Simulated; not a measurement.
ZrH$_{2}$: geometry relaxation (part 2 of 2)

Continued. System: ZrH$_{2}$ (slab, 3 atoms in the cell). Method: DFT, r2SCAN, PAW with the program's default frozen-core files, scalar-relativistic, no spin polarisation; cutoff 500 eV, 14×14×1 k-mesh, Fermi–Dirac smearing of 0.1 eV. It belongs to a series of runs on one base structure; here: atoms relaxed, PAW files.

**What the program printed, continued**
```
SCF iter   1: F=—  HF=-4227.133681 eV  |F-HF|=—  |Δ(HF+E_count)|=         —  Δρ=2.93e-4  dr2=1.42e-4  dr2_τ=1.02e-5  ethr=1.05e-5  p=-0.000 e·Å  D=-7.10e-7 V/Å  ΔV_dip=0.00 eV  dr2_dipole=2.38e-11  V_vac-E_F(+/−)=3.84/3.84 eV  ⟨swp⟩=2.0  Hψ=758  notcnv=0
efield: sawtooth ramp at fractional position 0.9500 (handed on by an earlier solve), width 0.1000; the density the first Hamiltonian is built on has a dipole p = -0.000 e·Å; the dipole correction subtracts the counter field D = -7.10e-7 V/Å, which shifts the + side's vacuum level by +0.00 eV against the − side's; the planar-averaged density in the ramp window peaks in size at 2.0e-6 e/Å³
preconditioner: auto → LDOS  [metal: Δε(μ)=0.105 eV  Ē_g=6.051 eV  σ=0.100 eV  W_gap=0.26  n_scr=8 (ndim 8)  ℏωp=6.9 eV  f_vac=0.697  D(μ)=1.18/eV (n_scr^D=6)  β→1.0]
SCF iter   2: F=—  HF=-4227.133660 eV  |F-HF|=—  |Δ(HF+E_count)|=   2.09e-5  Δρ=4.97e-5  dr2=2.50e-6  dr2_τ=3.81e-7  ethr=1.02e-6  p=0.000 e·Å  D=4.39e-8 V/Å  ΔV_dip=-0.00 eV  dr2_dipole=9.28e-12  V_vac-E_F(+/−)=3.84/3.84 eV  ⟨swp⟩=2.0  Hψ=529  notcnv=0
SCF iter   3: F=—  HF=-4227.133710 eV  |F-HF|=—  |Δ(HF+E_count)|=   5.07e-5  Δρ=1.30e-5  dr2=3.24e-7  dr2_τ=1.84e-8  ethr=7.14e-10  p=-0.000 e·Å  D=-2.94e-7 V/Å  ΔV_dip=0.00 eV  dr2_dipole=8.89e-12  V_vac-E_F(+/−)=3.84/3.84 eV  ⟨swp⟩=9.0  Hψ=1603  notcnv=0
SCF iter   4: F=-4227.133711 eV  HF=-4227.133711 eV  |F-HF|=1.63e-8  |Δ(HF+E_count)|=   2.78e-8  Δρ=3.11e-6  dr2=1.39e-8  dr2_τ=1.11e-9  ethr=7.14e-10  p=0.000 e·Å  D=8.63e-8 V/Å  ΔV_dip=-0.00 eV  dr2_dipole=2.19e-12  V_vac-E_F(+/−)=3.84/3.84 eV  ⟨swp⟩=6.5  Hψ=1283  notcnv=0
SCF 4 converged in 4 iterations: F = -4227.133711 eV  dr2 = 1.39e-8
relax step   4: F+E_penalty+E_count = -4227.13371054 eV  Δ(F+E_penalty+E_count) = -1.249e-4 eV  max|allowed force component| = 6.585e-4 eV/Å  Δτ_max = 0.0071 Å  (4 SCF iters, accepted)
iter 1 solved again at ethr=9.98e-11 eV; its pass at ethr=3.10e-3 eV (dr2=1.40e-8 eV) is discarded
SCF iter   1: F=—  HF=-4227.133711 eV  |F-HF|=—  |Δ(HF+E_count)|=         —  Δρ=3.11e-6  dr2=1.39e-8  dr2_τ=1.11e-9  ethr=9.98e-11  p=0.000 e·Å  D=8.63e-8 V/Å  ΔV_dip=-0.00 eV  dr2_dipole=2.18e-12  V_vac-E_F(+/−)=3.84/3.84 eV  ⟨swp⟩=1.0  Hψ=1663  notcnv=0
efield: sawtooth ramp at fractional position 0.9500 (kept from the solve that this one continues, or follows in the run), width 0.1000; the density the first Hamiltonian is built on has a dipole p = 0.000 e·Å; the dipole correction subtracts the counter field D = 8.63e-8 V/Å, which shifts the + side's vacuum level by -0.00 eV against the − side's; the planar-averaged density in the ramp window peaks in size at 2.0e-6 e/Å³
preconditioner: auto → LDOS  [metal: Δε(μ)=0.103 eV  Ē_g=6.051 eV  σ=0.100 eV  W_gap=0.25  n_scr=8 (ndim 8)  ℏωp=6.9 eV  f_vac=0.697  D(μ)=1.18/eV (n_scr^D=6)  β→1.0]
SCF iter   2: F=-4227.133711 eV  HF=-4227.133711 eV  |F-HF|=4.19e-10  |Δ(HF+E_count)|=   1.78e-8  Δρ=8.89e-7  dr2=2.75e-9  dr2_τ=4.14e-11  ethr=9.93e-11  p=-0.000 e·Å  D=-1.06e-7 V/Å  ΔV_dip=0.00 eV  dr2_dipole=1.44e-12  V_vac-E_F(+/−)=3.85/3.85 eV  ⟨swp⟩=4.5  Hψ=902  notcnv=0
SCF 5 converged in 2 iterations: F = -4227.133711 eV  dr2 = 2.75e-9
```

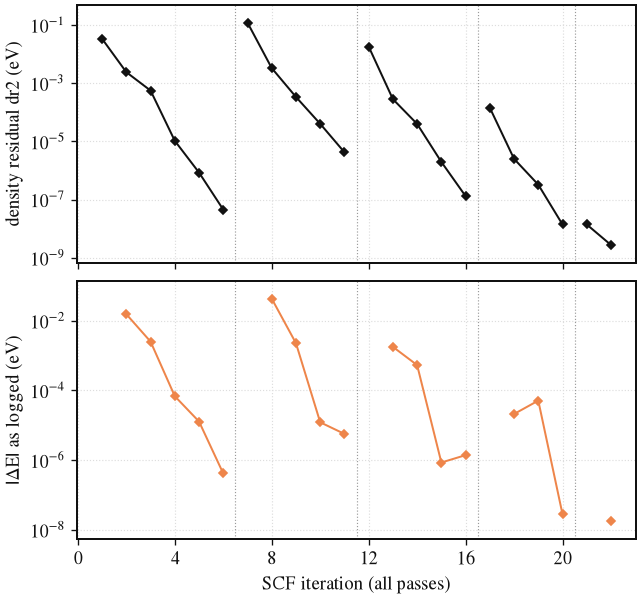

Figure 1. Convergence of the self-consistent field: density residual dr2 and size of the energy change against the SCF iteration. Dotted lines part the SCF passes that the log prints in full.

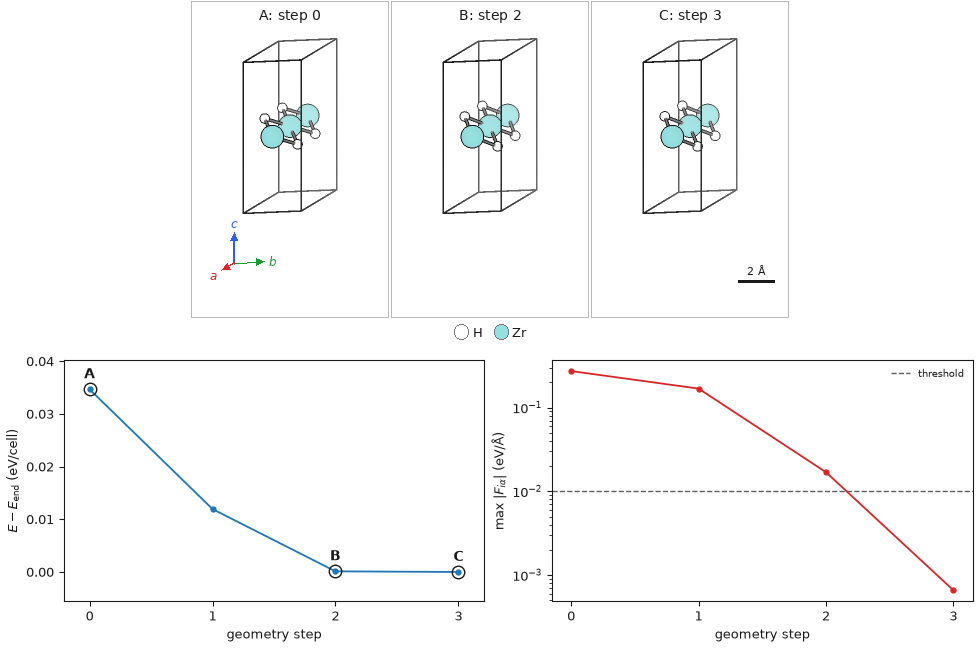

Figure 2. Frames of the relaxation (ball-and-stick view of the 2 × 1 repeat of the cell, with the vacuum cut short, seen slightly off an axis) above the curves, on which the letters mark them (the first geometry is step 0 here and step 1 in the log).

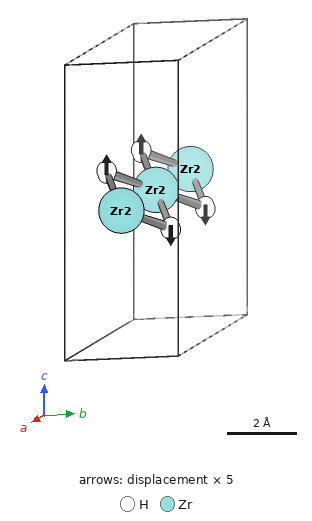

Figure 3. Start (faint) and end (solid) with the displacements as black arrows, magnified 5 times (ball-and-stick view of the 2 × 1 repeat of the cell, with the vacuum cut short, seen slightly off an axis). Over 3 geometry steps the energy falls by 34.7 meV per cell of the calculation. The largest force component goes from 0.27 to 0.00066 eV/Å. The largest moves, 0.12 Å, are those of H1 and H3. Zr stays in place. The cell stays as it was. Among the contacts that change: H1–Zr2 2.078 → 2.123 Å. Among the angles that change: Zr2–H1–Zr2 109.5° → 106.1°, H1–Zr2–H1 109.5° → 106.1°, H1–Zr2–H3 70.5° → 73.9°. (Atoms are counted from 1 in the order of the input.)

```
SCF converged after 2 iterations
Free energy (F): -4227.133711 eV
Harris-Foulkes:  -4227.133711 eV  (|F-HF|=4.19e-10)
Internal energy: -4227.094338 eV  (E = F + TS)
E sigma→0 (E₀):  -4227.114024 eV
Entropy (-TS):   -0.039373 eV (-13.124 meV/atom)
Fermi energy:    -1.084980 eV
Dipole field:    D = 0.000002 V/Å  (p = 0.000002 e·Å, saw-weighted, corrected)
Work function:   Φ+ = 3.8451 eV   Φ− = 3.8451 eV
Levels:          The Fermi level and band energies are counted from a zero that moves with the ramp; work functions are not
--- Per-component energies (eV) ---
  E_band       = -312.545203
  E_kinetic    = 355.167948
  E_local      = -4683.240884  (includes V_loc(G=0)·N_el)
  E_nonlocal   = 81.724577
  E_hartree    = 2117.789961
  E_xc         = -171.853053
  E_vxc        = -233.599773  (∫ρ·V_xc dr)
  E_paw        = -2971.651500  (= ΣΔE_a)
  E_vpaw       = -81.791495  (= ΣTr[D̂ρ^β])
  E_aug_tail   = -0.000827  (compensation charges beyond the density's cutoff)
  E_vtau       = 13.612233  (kinetic-family band-sum trace: ∫τ·v_τ [+ j·A + Jᵃ·Aᵃ] dr)
  E_efield     = 0.000000  (sawtooth field / dipole correction)
  E_vefield    = -0.000000  (∫n·V_field dr)
  E_ewald      = 1045.134182
  E_core_change = -0.164742  (= ΣΔE_core)
  E_smearing   = -0.039373  (= −TS)
  E_closure    = 0.000000  (closes the sum)
  Σ components = -4227.133711   (vs F -4227.133711, Δ=0.00e0)
--- Forces (eV/Å), atoms counted from 1 ---
  atom   1  H      0.00000000    -0.00000000    -0.00063991
  atom   2  Zr     0.00000000    -0.00000000     0.00000046
  atom   3  H      0.00000000     0.00000000     0.00064141
  max |Σ_I F_I| component: 1.96e-6 eV/Å
--- Stress (GPa, compression-positive) ---
       -3.618149       0.000000      -0.000000
        0.000000      -3.618149       0.000000
       -0.000000       0.000000       0.001042
  P = ⅓ Tr σ = -2.4118 GPa (-24.118 kbar)
--- Band table (eV; the first three rows and the last of 24) ---
  k-point 0: bands = ["-52.5039", "-30.0489", "-29.4481", "-29.4481", "-8.8861", "-4.4905", "-1.3609", "-0.5561", "-0.5561", "1.4205", "1.4205"]
  k-point 1: bands = ["-52.5014", "-30.0451", "-29.4735", "-29.4534", "-8.7672", "-4.6202", "-1.2941", "-0.6949", "-0.4428", "1.3795", "1.4316"]
  k-point 2: bands = ["-52.4943", "-30.0346", "-29.5439", "-29.4683", "-8.4268", "-4.9514", "-1.1323", "-0.9719", "-0.1105", "1.2689", "1.5040"]
  k-point 23: bands = ["-52.4464", "-29.9634", "-29.8229", "-29.7463", "-6.1350", "-5.8437", "-1.5462", "-1.0295", "0.5381", "3.8362", "3.8830"]
--- Relaxed structure (4 steps of the walk, 4 accepted, 0 SCFs on fresh bases) ---
  F+E_penalty+E_count = -4227.13371054 eV   max|allowed force component| = 6.585e-4 eV/Å
  atoms:
    - { symbol: H, position: [0.6666666666666666, 0.8333333333333334, 0.45302934015234564] }
    - { symbol: Zr, position: [1.0, 0.5, 0.5000000171726334] }
    - { symbol: H, position: [0.3333333333333333, 0.16666666666666669, 0.5469706424750208] }
```

**Trajectory as extended XYZ (Å, eV, eV/Å), 4 frames, from step=1 to step=4**
```
3
Lattice="3.3941 0.0000 0.0000 -1.6971 2.9394 0.0000 0.0000 0.0000 17.3856" Properties=species:S:1:pos:R:3:forces:R:3 step=1 energy=-4227.09903
H     0.8485    2.4495    8.0000    0.0000   0.0000  -0.2730
Zr    2.5456    1.4697    8.6928    0.0000   0.0000   0.0000
H     0.8485    0.4899    9.3856    0.0000   0.0000   0.2730
3
Lattice="3.3941 0.0000 0.0000 -1.6971 2.9394 0.0000 0.0000 0.0000 17.3856" Properties=species:S:1:pos:R:3:forces:R:3 step=2 energy=-4227.12177
H     0.8485    2.4495    7.8050    0.0000   0.0000   0.1686
Zr    2.5456    1.4697    8.6928    0.0000   0.0000   0.0000
H     0.8485    0.4899    9.5806    0.0000   0.0000  -0.1686
3
Lattice="3.3941 0.0000 0.0000 -1.6971 2.9394 0.0000 0.0000 0.0000 17.3856" Properties=species:S:1:pos:R:3:forces:R:3 step=3 energy=-4227.13359
H     0.8485    2.4495    7.8832    0.0000   0.0000  -0.0169
Zr    2.5456    1.4697    8.6928    0.0000   0.0000   0.0000
H     0.8485    0.4899    9.5024    0.0000   0.0000   0.0169
3
Lattice="3.3941 0.0000 0.0000 -1.6971 2.9394 0.0000 0.0000 0.0000 17.3856" Properties=species:S:1:pos:R:3:forces:R:3 step=4 energy=-4227.13371
H     0.8485    2.4495    7.8762    0.0000   0.0000  -0.0007
Zr    2.5456    1.4697    8.6928    0.0000   0.0000   0.0000
H     0.8485    0.4899    9.5094    0.0000   0.0000   0.0007
```

The run was set up as follows.

**Input**
```yaml
crystal:
  lattice:
    - [3.3941343092, 0.0, 0.0]
    - [-1.6970671546, 2.9394065356, 0.0]
    - [0.0, 0.0, 17.3856]
  atoms:
    - { symbol: H, position: [0.6666666665, 0.8333333335, 0.460149505] }
    - { symbol: Zr, position: [0.9999999995, 0.5000000005, 0.4999999998] }
    - { symbol: H, position: [0.3333333335, 0.1666666665, 0.539850495] }
kpoints:
  mp_grid: { grid: [14, 14, 1] }
scf:
  occupations: { method: fermi_dirac, width: 0.1 }
hamiltonian:
  xc: r2scan
  pseudopotentials: { kind: paw }
output:
  forces: true
  stress: true
  eigenvalues: true
relax:
  f_tol: 0.01
  max_steps: 40
efield:
  axis: 3
  amplitude: 0
  dipole_correction: true
```

Launched with:
```bash
dft run input.yaml --threads 1 --pin off --max-ram 3584MiB --backend cpu --events-out ev --progress --plain --runs-dir out
```

**Results in brief**

- outcome: converged
- electrons treated: 14
- free energy: −4227.1337 eV
- Fermi energy: −1.085 eV
- final volume: 173.45 Å³
- largest force (length of the vector) at the end: 0.001 eV/Å
- hardware: 1 thread of Arm Neoverse V1, 24 GiB of memory available, shared host
- wall time: 60 s
- peak memory: 0.67 GiB

**Remarks**

The program warns: the SCF threshold is looser than advised for the printed stress.
